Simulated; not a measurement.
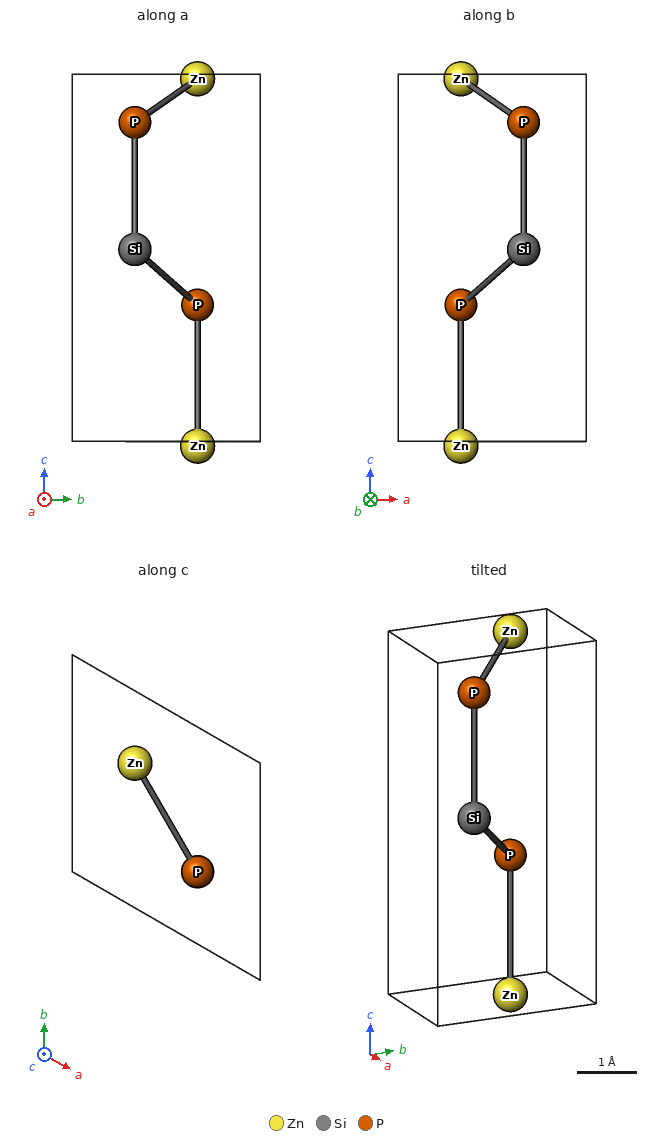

Shown here is a ball-and-stick view of the crystal, taken along the a axis, along the b axis, along the c axis and slightly off an axis. The wireframe shows the conventional unit cell.

Lattice parameters: a = 3.706 Å, b = 3.706 Å, c = 6.273 Å, α = 90.00°, β = 90.00°, γ = 120.00°.

### Express the structure as a table of Wyckoff sites, with free fractional coordinates to two decimals.

Space group P3m1 (No. 156).
```
atom  site       x       y     z
  Zn    1b  0.3333  0.6667  0.99
  Si    1c  0.6667  0.3333  0.52
   P    1b  0.3333  0.6667  0.37
   P    1c  0.6667  0.3333  0.87
```

Starting structure: a structure type filled with these elements by a generator (whether the compound takes this form wasn't checked). The cell was then strained or its atoms displaced on purpose. It was the input of a calculation with the program.

At this level of theory the cell isn't at rest (compressed, at 4 GPa), so its distances can differ from those at equilibrium, the more so the softer the solid.

Timing: the PBE single point behind this (4 atoms in its input) took 9.1 s of wall time on 2 threads (processor not recorded). The program was a development build.
